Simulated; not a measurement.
# Geometry relaxation of SnS2

System: SnS2 (3 atoms in the cell).
Method: DFT PBEsol, scalar-relativistic, plane waves, PAW, no spin polarisation.

Figures and captions count atoms from 1; the log counts them from 0 in places.

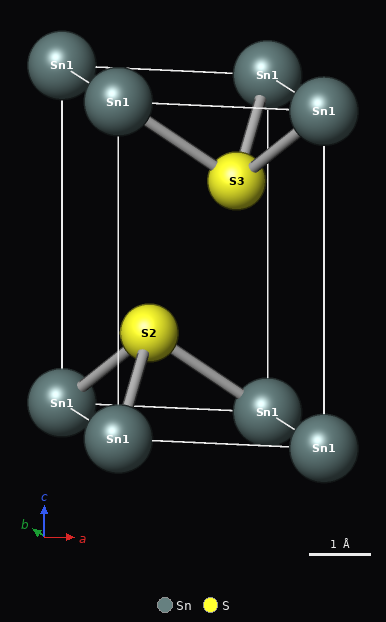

**Figure 1.** The structure as given in the input (ball-and-stick view of the cell of the calculation, seen slightly off an axis; atoms are numbered from 1 in the order of the input).

## Results in brief

| quantity | value |
| --- | --- |
| outcome | converged |
| space group (tolerance 0.01 Å) | P-3m1 (164) |
| electrons treated | 26 |
| free energy | −7720.7570 eV |
| Fermi energy | 8.686 eV |
| gap on the k-point mesh | 0.82 eV |
| pressure | 3.85 GPa |
| final volume | 61.60 Å³ |
| largest force (length of the vector) at the end | 0.003 eV/Å |
| final cell | a = 3.612 Å, b = 3.612 Å, c = 5.452 Å, α = 90.00°, β = 90.00°, γ = 120.00° |
| hardware | 4 threads of Arm Neoverse V2, 24 GiB of memory available, shared host |
| wall time | 6.5 s (CPU time 24 s) |
| peak memory | 0.43 GiB |

## Input file
```yaml
crystal:
  lattice:
    - [3.5328971147, 0.0, 0.0]
    - [-1.7664485573, 3.0595786503, 0.0]
    - [0.0, 0.0, 5.6992962888]
  atoms:
    - { symbol: Sn, position: [0.0, 0.0, 0.0] }
    - { symbol: S, position: [0.3333333333, 0.6666666667, 0.252] }
    - { symbol: S, position: [0.6666666667, 0.3333333333, 0.748] }
basis:
  ecutwfc: 420
  ecutrho_ratio: 4
kpoints:
  mp_grid: { grid: [12, 12, 6] }
hamiltonian:
  xc: pbesol
scf:
  occupations: { method: gaussian, width: 0.05 }
output:
  forces: true
  stress: true
  eigenvalues: true
relax:
  f_tol: 0.02
  max_steps: 40
  cell: { stress_tol: 0.2, fix: [volume] }
```

Command:
```bash
dft run input.yaml --threads 4 --pin off --max-ram 9216MiB --backend cpu --events-out ev --progress --plain --runs-dir out
```

## The program's output
```
Engine: dft, aarch64-unknown-linux-gnu
Pseudopotentials: kind: paw
Pseudopotential: Sn, paw, valence charge 14, recommended cutoff 420 eV (normal), Sn.paw
Pseudopotential: S, paw, valence charge 6, recommended cutoff 420 eV (normal), S.paw
Functional definition: PBEsol
  exchange = pbesol_x
  correlation = pbesol_c
Crystal: 3 atoms, lattice volume = 61.605 Å³
Basis set: ecut = 420 eV, 1177 PW (Γ), exchange–correlation on 48×48×80 points (8 copies of the dense FFT grid, shifted against one another)
Bands: 17, of which v1, the nominal top of the filled ones, is band 13 counted from 1 (12 counted from 0)
Symmetry: 12 space group operations
Space group: P-3m1 (ITA 164), of the structure as read, at distance tolerance 3.9e-5 Å
k-points: 100 of 864
Non-local potential: Sn, projectors of the file, l = 0: 2, l = 1: 2, l = 2: 2, l = 3: 2
Non-local potential: S, projectors of the file, l = 0: 2, l = 1: 2, l = 2: 2
PAW form: soft (Blöchl's): semilocal exchange-correlation on the pseudo side does not see the compensation charge
PAW frozen core: Sn, regenerated for the run's functional, and the local potential with it (the file was generated under x = pbe(κ = 0.804, μ = 0.2195149727645171), c = pbe(β = 0.06672455060314922))
PAW frozen core: S, regenerated for the run's functional, and the local potential with it (the file was generated under x = pbe(κ = 0.804, μ = 0.2195149727645171), c = pbe(β = 0.06672455060314922))
PAW one-centre angular grid: Sn, 590 points (default); XC on 64 Gauss nodes
PAW one-centre angular grid: S, 110 points (default); XC on 64 Gauss nodes
Initial density: superposition of atomic densities (neutral atoms: chi_scale 0, normalization atom), corrected by the library's trained network
Initial wavefunctions: pseudopotential atomic-orbital guess
Functional: x = pbesol(κ = 0.804, μ = 0.12345679012345678), c = pbesol(β = 0.046)
SCF iter   1: F=—  HF=-7720.666909 eV  |F-HF|=—  |Δ(HF+E_count)|=         —  Δρ=5.22e-3  dr2=2.77e-2  ethr=1.77e-3  ⟨swp⟩=6.3  Hψ=10075  notcnv=0
preconditioner: auto → Resta (q_TF=auto, 2.363 Å⁻¹)  ε∞=3.2  [insulator: Δε(μ)=1.419 eV  Ē_g=16.412 eV  σ=0.050 eV  W_gap=1.00  n_scr=22 (ndim 8)  ℏωp=24.1 eV  f_vac=0.014  D(μ)=0.00/eV (n_scr^D=0)  ε∞_Penn≈3.2]
SCF iter   2: F=—  HF=-7720.657732 eV  |F-HF|=—  |Δ(HF+E_count)|=   9.18e-3  Δρ=2.20e-3  dr2=3.14e-3  ethr=1.07e-4  ⟨swp⟩=2.5  Hψ=3102  notcnv=0
SCF iter   3: F=—  HF=-7720.656941 eV  |F-HF|=—  |Δ(HF+E_count)|=   7.90e-4  Δρ=5.35e-4  dr2=1.35e-4  ethr=1.21e-5  ⟨swp⟩=2.0  Hψ=2943  notcnv=0
SCF iter   4: F=—  HF=-7720.656945 eV  |F-HF|=—  |Δ(HF+E_count)|=   3.73e-6  Δρ=2.38e-4  dr2=2.72e-5  ethr=5.21e-7  ⟨swp⟩=2.3  Hψ=2999  notcnv=0
SCF iter   5: F=—  HF=-7720.656984 eV  |F-HF|=—  |Δ(HF+E_count)|=   3.87e-5  Δρ=3.33e-5  dr2=6.62e-7  ethr=1.05e-7  ⟨swp⟩=2.6  Hψ=2911  notcnv=0
SCF iter   6: F=-7720.656984 eV  HF=-7720.656984 eV  |F-HF|=3.52e-8  |Δ(HF+E_count)|=   3.43e-7  Δρ=6.44e-6  dr2=2.47e-8  ethr=3.85e-10  ⟨swp⟩=6.4  Hψ=8821  notcnv=0
SCF 1 converged in 6 iterations: F = -7720.656984 eV  dr2 = 2.47e-8
  greatest PAW one-centre occupation: 0.994 electrons in one spin orbital (limit 2), on the Sn atom at site 0 (counted from 0), in its partial waves of l = 2
relax step   1: F+E_penalty+E_count = -7720.65698401 eV  Δ(F+E_penalty+E_count) = +0.000e0 eV  max|allowed force component| = 9.427e-1 eV/Å  Δτ_max = 0.0000 Å  P = +9.732 GPa  Ω = 61.605 Å³  fix = [volume]  reactions: volume +9.732 GPa  (6 SCF iters, dr2 threshold 1.00e-7 eV, accepted)
Basis set: ecut = 420 eV, 1183 PW (Γ), exchange–correlation on 48×48×80 points (8 copies of the dense FFT grid, shifted against one another)
Initial density: handed on by an earlier stage of this run
Initial wavefunctions: those handed on with the density
iter 1 solved again at ethr=7.37e-5 eV; its pass at ethr=3.10e-3 eV (dr2=1.92e-2 eV) is discarded
SCF iter   1: F=—  HF=-7720.737705 eV  |F-HF|=—  |Δ(HF+E_count)|=         —  Δρ=6.24e-3  dr2=1.89e-2  ethr=7.37e-5  ⟨swp⟩=1.2  Hψ=11580  notcnv=0
preconditioner: auto → Resta (q_TF=auto, 2.363 Å⁻¹)  ε∞=3.3  [insulator: Δε(μ)=0.693 eV  Ē_g=16.027 eV  σ=0.050 eV  W_gap=1.00  n_scr=22 (ndim 8)  ℏωp=24.1 eV  f_vac=0.003  D(μ)=0.00/eV (n_scr^D=0)  ε∞_Penn≈3.3]
SCF iter   2: F=—  HF=-7720.733588 eV  |F-HF|=—  |Δ(HF+E_count)|=   4.12e-3  Δρ=3.37e-3  dr2=5.24e-3  ethr=7.26e-5  ⟨swp⟩=1.1  Hψ=1730  notcnv=0
SCF iter   3: F=—  HF=-7720.732468 eV  |F-HF|=—  |Δ(HF+E_count)|=   1.12e-3  Δρ=3.42e-4  dr2=6.04e-5  ethr=2.02e-5  ⟨swp⟩=2.1  Hψ=2502  notcnv=0
SCF iter   4: F=—  HF=-7720.732511 eV  |F-HF|=—  |Δ(HF+E_count)|=   4.35e-5  Δρ=8.37e-5  dr2=5.04e-6  ethr=2.32e-7  ⟨swp⟩=2.7  Hψ=3127  notcnv=0
SCF iter   5: F=—  HF=-7720.732512 eV  |F-HF|=—  |Δ(HF+E_count)|=   1.92e-7  Δρ=2.22e-5  dr2=3.47e-7  ethr=1.94e-8  ⟨swp⟩=2.3  Hψ=2808  notcnv=0
SCF iter   6: F=-7720.732512 eV  HF=-7720.732512 eV  |F-HF|=1.06e-8  |Δ(HF+E_count)|=   1.51e-7  Δρ=4.27e-6  dr2=1.04e-8  ethr=1.15e-9  ⟨swp⟩=6.1  Hψ=7705  notcnv=0
SCF 2 converged in 6 iterations: F = -7720.732512 eV  dr2 = 1.04e-8
relax step   2: F+E_penalty+E_count = -7720.73251172 eV  Δ(F+E_penalty+E_count) = -7.553e-2 eV  max|allowed force component| = 5.127e-1 eV/Å  Δτ_max = 0.1407 Å  P = +2.223 GPa  Ω = 61.605 Å³  energy of the carried Pulay correction = +3.938e-17 eV  fix = [volume]  reactions: volume +2.223 GPa  (6 SCF iters, dr2 threshold 3.00e-7 eV, accepted)
iter 1 solved again at ethr=1.93e-5 eV; its pass at ethr=3.10e-3 eV (dr2=5.01e-3 eV) is discarded
SCF iter   1: F=—  HF=-7720.757667 eV  |F-HF|=—  |Δ(HF+E_count)|=         —  Δρ=2.75e-3  dr2=5.27e-3  ethr=1.93e-5  ⟨swp⟩=2.4  Hψ=12371  notcnv=0
preconditioner: auto → Resta (q_TF=auto, 2.363 Å⁻¹)  ε∞=3.2  [insulator: Δε(μ)=0.808 eV  Ē_g=16.106 eV  σ=0.050 eV  W_gap=1.00  n_scr=22 (ndim 8)  ℏωp=24.1 eV  f_vac=0.005  D(μ)=0.00/eV (n_scr^D=0)  ε∞_Penn≈3.2]
SCF iter   2: F=—  HF=-7720.756243 eV  |F-HF|=—  |Δ(HF+E_count)|=   1.42e-3  Δρ=1.43e-3  dr2=1.31e-3  ethr=1.93e-5  ⟨swp⟩=1.9  Hψ=2188  notcnv=0
SCF iter   3: F=—  HF=-7720.755831 eV  |F-HF|=—  |Δ(HF+E_count)|=   4.13e-4  Δρ=2.58e-4  dr2=6.84e-5  ethr=5.04e-6  ⟨swp⟩=2.8  Hψ=2482  notcnv=0
SCF iter   4: F=—  HF=-7720.755848 eV  |F-HF|=—  |Δ(HF+E_count)|=   1.71e-5  Δρ=9.46e-5  dr2=4.26e-6  ethr=2.63e-7  ⟨swp⟩=2.9  Hψ=2970  notcnv=0
SCF iter   5: F=-7720.755849 eV  HF=-7720.755849 eV  |F-HF|=8.12e-8  |Δ(HF+E_count)|=   1.35e-6  Δρ=2.12e-5  dr2=2.04e-7  ethr=1.15e-9  ⟨swp⟩=4.5  Hψ=9212  notcnv=0
SCF 3 converged in 5 iterations: F = -7720.755849 eV  dr2 = 2.04e-7
relax step   3: F+E_penalty+E_count = -7720.75584930 eV  Δ(F+E_penalty+E_count) = -2.334e-2 eV  max|allowed force component| = 2.271e-2 eV/Å  Δτ_max = 0.0313 Å  P = +3.558 GPa  Ω = 61.605 Å³  energy of the carried Pulay correction = +1.504e-15 eV  fix = [volume]  reactions: volume +3.558 GPa  (5 SCF iters, dr2 threshold 3.00e-7 eV, accepted)
Basis set: ecut = 420 eV, 1171 PW (Γ), exchange–correlation on 48×48×80 points (8 copies of the dense FFT grid, shifted against one another)
iter 1 solved again at ethr=4.17e-7 eV; its pass at ethr=3.10e-3 eV (dr2=1.08e-4 eV) is discarded
SCF iter   1: F=—  HF=-7720.756877 eV  |F-HF|=—  |Δ(HF+E_count)|=         —  Δρ=4.22e-4  dr2=8.91e-5  ethr=4.17e-7  ⟨swp⟩=3.0  Hψ=11929  notcnv=0
preconditioner: auto → Resta (q_TF=auto, 2.363 Å⁻¹)  ε∞=3.2  [insulator: Δε(μ)=0.822 eV  Ē_g=16.128 eV  σ=0.050 eV  W_gap=1.00  n_scr=22 (ndim 8)  ℏωp=24.1 eV  f_vac=0.005  D(μ)=0.00/eV (n_scr^D=0)  ε∞_Penn≈3.2]
SCF iter   2: F=—  HF=-7720.756889 eV  |F-HF|=—  |Δ(HF+E_count)|=   1.25e-5  Δρ=2.30e-4  dr2=2.02e-5  ethr=3.43e-7  ⟨swp⟩=2.1  Hψ=1998  notcnv=0
SCF iter   3: F=—  HF=-7720.756889 eV  |F-HF|=—  |Δ(HF+E_count)|=   4.28e-8  Δρ=3.46e-5  dr2=5.44e-7  ethr=7.76e-8  ⟨swp⟩=2.0  Hψ=2203  notcnv=0
SCF iter   4: F=-7720.756889 eV  HF=-7720.756889 eV  |F-HF|=1.23e-8  |Δ(HF+E_count)|=   1.75e-7  Δρ=6.60e-6  dr2=3.41e-8  ethr=1.15e-9  ⟨swp⟩=6.0  Hψ=7851  notcnv=0
SCF 4 converged in 4 iterations: F = -7720.756889 eV  dr2 = 3.41e-8
relax step   4: F+E_penalty+E_count = -7720.75688947 eV  Δ(F+E_penalty+E_count) = -1.040e-3 eV  max|allowed force component| = 2.413e-3 eV/Å  Δτ_max = 0.0063 Å  P = +3.856 GPa  Ω = 61.605 Å³  energy of the carried Pulay correction = +5.040e-16 eV  fix = [volume]  reactions: volume +3.856 GPa  (4 SCF iters, dr2 threshold 3.00e-7 eV, accepted)
Basis set: ecut = 420 eV, 1171 PW (Γ), exchange–correlation on 50×50×80 points (8 copies of the dense FFT grid, shifted against one another)
Initial wavefunctions: pseudopotential atomic-orbital guess (no wavefunctions were taken with the density)
iter 1 solved again at ethr=5.62e-7 eV; its pass at ethr=3.10e-3 eV (dr2=1.46e-4 eV) is discarded
SCF iter   1: F=—  HF=-7720.757025 eV  |F-HF|=—  |Δ(HF+E_count)|=         —  Δρ=4.39e-5  dr2=1.62e-7  ethr=5.62e-7  ⟨swp⟩=2.5  Hψ=14097  notcnv=0
eigensolver tolerance schedule: the retry pair's looser diagonalisation over-reported the residual by 903.88 of it (diagonalisation noise at 0.20 of the residual, at the tolerance the schedule requests for it); recorded, not acted on — ethr = c·dr2/N_el stays at c = 1.0e-1
preconditioner: auto → Resta (q_TF=auto, 2.363 Å⁻¹)  ε∞=3.2  [insulator: Δε(μ)=0.823 eV  Ē_g=16.128 eV  σ=0.050 eV  W_gap=1.00  n_scr=22 (ndim 8)  ℏωp=24.1 eV  f_vac=0.006  D(μ)=0.00/eV (n_scr^D=0)  ε∞_Penn≈3.2]
SCF iter   2: F=—  HF=-7720.757040 eV  |F-HF|=—  |Δ(HF+E_count)|=   1.58e-5  Δρ=2.31e-5  dr2=4.43e-8  ethr=6.21e-10  ⟨swp⟩=3.0  Hψ=3365  notcnv=0
SCF iter   3: F=—  HF=-7720.757040 eV  |F-HF|=—  |Δ(HF+E_count)|=   1.43e-7  Δρ=2.55e-6  dr2=1.10e-9  ethr=1.71e-10  ⟨swp⟩=2.7  Hψ=2944  notcnv=0
SCF iter   4: F=-7720.757040 eV  HF=-7720.757040 eV  |F-HF|=6.37e-11  |Δ(HF+E_count)|=   1.28e-9  Δρ=4.89e-7  dr2=1.41e-10  ethr=1.85e-12  ⟨swp⟩=5.1  Hψ=6666  notcnv=0
SCF 5 converged in 4 iterations: F = -7720.757040 eV  dr2 = 1.41e-10
relax step   5: F+E_penalty+E_count = -7720.75704044 eV  Δ(F+E_penalty+E_count) = -1.510e-4 eV  max|allowed force component| = 2.642e-3 eV/Å  Δτ_max = 0.0000 Å  P = +3.846 GPa  Ω = 61.605 Å³  fix = [volume]  reactions: volume +3.846 GPa  stress off target by 5.88e-2 GPa on what of the cell is left free  SCF on the basis re-selected at this cell (its energy is not comparable with the rows above)  (4 SCF iters)
```

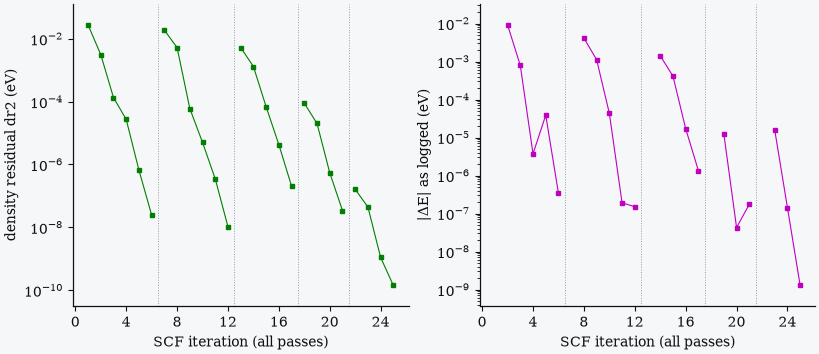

**Figure 2.** Convergence of the self-consistent field: density residual dr2 and size of the energy change against the SCF iteration. The dotted lines part the SCF passes of the relaxation: geometry steps, rejected trials and re-solves on a re-selected basis. The 5 passes take 4 to 6 iterations each, 25 in all.

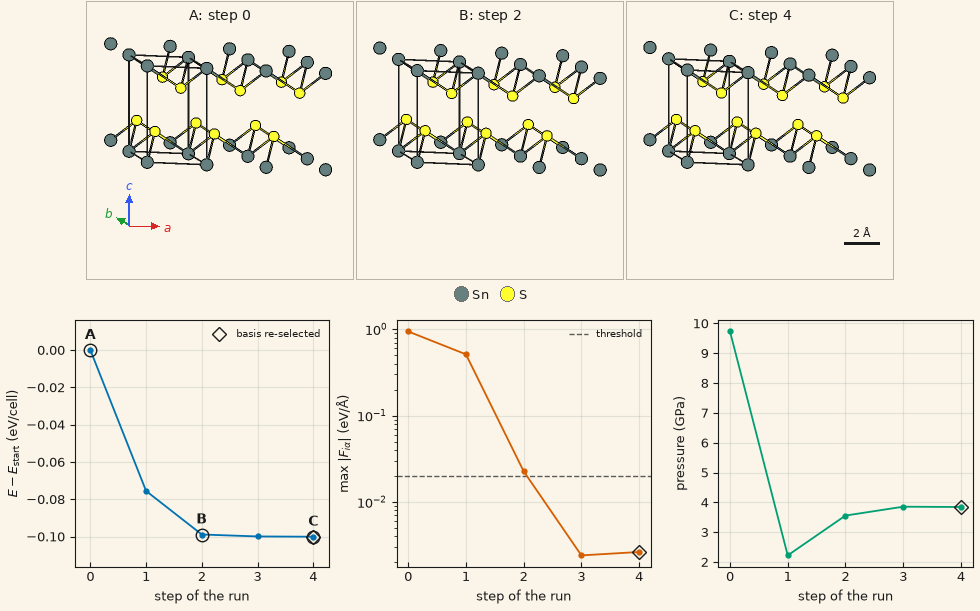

**Figure 3.** Frames of the relaxation (ball-and-stick view of the cell of the calculation, repeated 3 × 2 × 1, seen slightly off an axis) above the curves, on which the letters mark them (the first geometry is step 0 here and step 1 in the log).

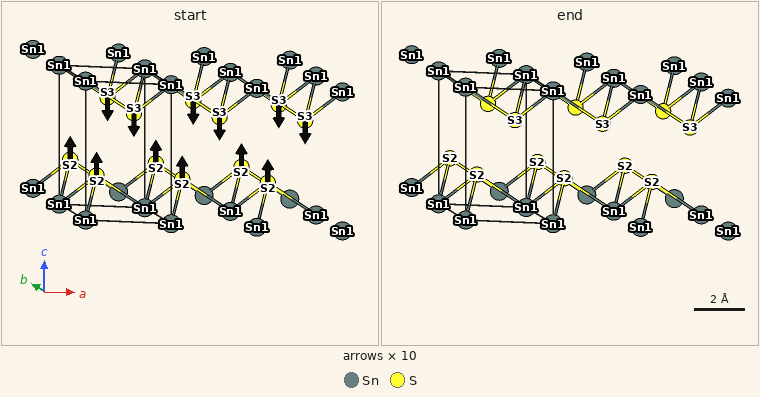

**Figure 4.** Before (left) and after (right) the relaxation, at one scale (ball-and-stick view of the cell of the calculation, repeated 3 × 2 × 1, seen slightly off an axis). The black arrows give the displacements (without the part carried along by the change of the cell), magnified 10 times. The largest moves relative to the cell, 0.099 Å, are those of S2 and S3. Sn stays in place. The drawn cell changes at constant volume: a = b 3.533 → 3.612 Å (+2.2 %), c 5.699 → 5.452 Å (−4.3 %). Distances before and after: Sn1–S2 2.495 → 2.553 Å. The space group stays P-3m1 (No. 164). The energy falls by 99.9 meV per cell of the calculation in 3 geometry steps. The largest force component goes from 0.94 to 0.0026 eV/Å. The pressure goes from 9.73 to 3.85 GPa. A last SCF at the same geometry on a re-selected plane-wave basis shifts the energy by −0.2 meV per cell of the calculation. (Atoms are counted from 1 in the order of the input.)

```
basis re-selected at this cell: Δ(F+E_penalty+E_count) = -1.510e-4 eV, ΔP = -0.010 GPa vs the last step (what re-selecting the basis moved, of the pressure what is left beyond the Pulay correction that the steps carried, after the strain that the cell walked since its last selection, with what the two solves' SCF thresholds leave and, on support functions, any second-order correction that the steps lacked; it is no measure of the basis error at this ecutwfc). The dense FFT grid was sized anew with the basis: this SCF ran on 25×25×40 points, the steps before it on 24×24×40, so part of this shift can come from that change (see relax.cell in the input reference). This SCF's stress stands 5.88e-2 GPa from its target on what of the cell is left free (relax.cell.stress_tol is 2.00e-1 GPa) and its largest allowed force component is 2.64e-3 eV/Å (relax.f_tol is 2.00e-2 eV/Å): within both
SCF converged after 4 iterations
Free energy (F): -7720.757040 eV
Harris-Foulkes:  -7720.757040 eV  (|F-HF|=6.37e-11)
Internal energy: -7720.757040 eV  (E = F + TS)
E sigma→0 (E₀):  -7720.757040 eV
Fermi energy:    8.686159 eV
--- Per-component energies (eV) ---
  E_band       = -87.123542
  E_kinetic    = 402.690938
  E_local      = -1360.443973  (includes V_loc(G=0)·N_el)
  E_nonlocal   = 29.353292
  E_hartree    = 743.158005
  E_xc         = -570.539305
  E_vxc        = -270.955725  (∫ρ·V_xc dr)
  E_paw        = -5239.552558  (= ΣΔE_a)
  E_vpaw       = -374.084033  (= ΣTr[D̂ρ^β])
  E_aug_tail   = 0.000003  (compensation charges beyond the density's cutoff)
  E_ewald      = -1725.832181
  E_core_change = 0.408738  (= ΣΔE_core)
  E_smearing   = -0.000000  (= −TS)
  E_closure    = -0.000000  (closes the sum)
  Σ components = -7720.757040   (vs F -7720.757040, Δ=0.00e0)
--- Forces (eV/Å), atoms counted from 1 ---
  atom   1  Sn    -0.00000000    -0.00000000     0.00000000
  atom   2  S      0.00000000     0.00000000    -0.00264183
  atom   3  S     -0.00000000    -0.00000000     0.00264183
  max |Σ_I F_I| component: 3.70e-17 eV/Å
--- Stress (GPa, compression-positive) ---
        3.816185       0.000000       0.000000
        0.000000       3.816185      -0.000000
        0.000000       0.000000       3.904332
  P = ⅓ Tr σ = 3.8456 GPa (38.456 kbar)
--- Band table (eV; the first three rows and the last of 100) ---
  k-point 0: bands = ["-13.0765", "-13.0765", "-13.0261", "-12.9948", "-12.9948", "-6.3603", "-3.8939", "1.6145", "7.1866", "7.1866", "7.3109", "7.3109", "8.2580", "9.7680", "11.3155", "13.3324", "13.3324"]
  k-point 1: bands = ["-13.0765", "-13.0765", "-13.0260", "-12.9948", "-12.9948", "-6.2836", "-4.0904", "1.9759", "7.0891", "7.0891", "7.4388", "7.4388", "7.4783", "10.3315", "11.3715", "13.1823", "13.1823"]
  k-point 2: bands = ["-13.0765", "-13.0765", "-13.0256", "-12.9949", "-12.9949", "-6.0912", "-4.4955", "2.8482", "6.2179", "7.0006", "7.0006", "7.5903", "7.5903", "11.0089", "11.4743", "12.9097", "12.9097"]
  k-point 99: bands = ["-13.1034", "-13.1034", "-12.9955", "-12.9955", "-12.9662", "-3.5851", "-3.5851", "0.5906", "3.2621", "3.2621", "3.7943", "7.7828", "7.7828", "11.2181", "12.9266", "12.9266", "14.6398"]
--- Relaxed structure (4 steps of the walk, 4 accepted, 1 SCFs on fresh bases) ---
  F+E_penalty+E_count = -7720.75704044 eV   max|allowed force component| = 2.642e-3 eV/Å   (the final SCF, on the basis selected at the relaxed cell)
  cell:  # Å, volume = 61.6047 Å³
    - [3.61223284451538, -2.951586198154192e-11, 6.891178795151047e-34]
    - [-1.8061164222321286, 3.128285407749601, -5.6162356498211225e-33]
    - [1.1116901640391563e-33, -9.819929782345882e-33, 5.451697386827661]
  atoms:
    - { symbol: Sn, position: [-1.0692001964218332e-34, 3.147377734727762e-35, 4.0583337265358126e-19] }
    - { symbol: S, position: [0.3333333333333333, 0.6666666666666666, 0.2700839783279113] }
    - { symbol: S, position: [0.6666666666666667, 0.33333333333333337, 0.7299160216720887] }
```

## Trajectory as extended XYZ (Å, eV, eV/Å), 5 frames, from step=1 to step=5
```
3
Lattice="3.5329 0.0000 0.0000 -1.7664 3.0596 0.0000 0.0000 0.0000 5.6993" Properties=species:S:1:pos:R:3:forces:R:3 step=1 energy=-7720.65698 pressure_GPa=9.73
Sn    0.0000    0.0000    0.0000    0.0000   0.0000   0.0000
S     0.0000    2.0397    1.4362    0.0000   0.0000   0.9427
S     1.7664    1.0199    4.2631    0.0000   0.0000  -0.9427
3
Lattice="3.5930 0.0000 0.0000 -1.7965 3.1116 0.0000 0.0000 0.0000 5.5103" Properties=species:S:1:pos:R:3:forces:R:3 step=2 energy=-7720.73251 pressure_GPa=2.22
Sn    0.0000    0.0000    0.0000    0.0000   0.0000   0.0000
S     0.0000    2.0744    1.5247    0.0000   0.0000  -0.5127
S     1.7965    1.0372    3.9857    0.0000   0.0000   0.5127
3
Lattice="3.6239 0.0000 0.0000 -1.8119 3.1384 0.0000 0.0000 0.0000 5.4166" Properties=species:S:1:pos:R:3:forces:R:3 step=3 energy=-7720.75585 pressure_GPa=3.56
Sn    0.0000    0.0000    0.0000    0.0000   0.0000   0.0000
S     0.0000    2.0923    1.4690    0.0000   0.0000  -0.0227
S     1.8119    1.0461    3.9477    0.0000   0.0000   0.0227
3
Lattice="3.6122 0.0000 0.0000 -1.8061 3.1283 0.0000 0.0000 0.0000 5.4517" Properties=species:S:1:pos:R:3:forces:R:3 step=4 energy=-7720.75689 pressure_GPa=3.86
Sn    0.0000    0.0000    0.0000    0.0000   0.0000   0.0000
S     0.0000    2.0855    1.4724    0.0000   0.0000  -0.0024
S     1.8061    1.0428    3.9793    0.0000   0.0000   0.0024
3
Lattice="3.6122 0.0000 0.0000 -1.8061 3.1283 0.0000 0.0000 0.0000 5.4517" Properties=species:S:1:pos:R:3:forces:R:3 step=5 energy=-7720.75704 pressure_GPa=3.85
Sn    0.0000    0.0000    0.0000    0.0000   0.0000   0.0000
S     0.0000    2.0855    1.4724    0.0000   0.0000  -0.0026
S     1.8061    1.0428    3.9793    0.0000   0.0000   0.0026
```
